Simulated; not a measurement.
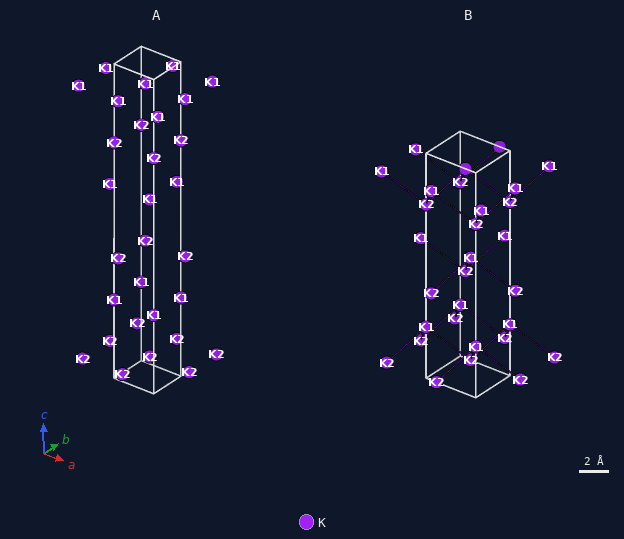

Two geometries of a crystal of K (built on the grey arsenic (A7)_166 type), drawn at one scale. One is the start of a relaxation, the other its converged end. The picture is a ball-and-stick view of the conventional cell (3 times the calculation's cell), seen from a free direction. Lengths and directions refer to the drawn axes.

Method: DFT PBEsol, scalar-relativistic, plane waves, PAW. (plane-wave cutoff 420 eV; k-point mesh 12 × 12 × 12; occupations gaussian; smearing width 0.1 eV; no spin polarisation; cell and atoms relaxed; force threshold 0.01 eV/Å; at most 80 steps)

### Which one is relaxed?

Structure A is the relaxed one. Case: grey arsenic (A7) type (R-3m, No. 166). Over 16 accepted moves (18 points after the start) the energy falls by 165 meV per atom. The largest force component goes from 0.32 to under 0.0001 eV/Å. Pressure: 0.01 GPa at the start and 0.00 GPa at the end. The SCF was repeated twice at an unchanged geometry on a basis and grid sized afresh for the cell, which shifted the energy by 9.6 meV per atom at most. The largest moves relative to the cell, 0.51 Å, are those of K1 and K2. K2 goes along −c. Cell: a = b 5.841 → 4.657 Å (−20.3 %), c 16.246 → 22.700 Å (+39.7 %). Volume −11.2 %. Some distances before and after: K1–K2 3.909 → 4.641 Å. The space group, which depends on the tolerance, stays R-3m (No. 166). The run took roughly 8 core-minutes on a shared host.
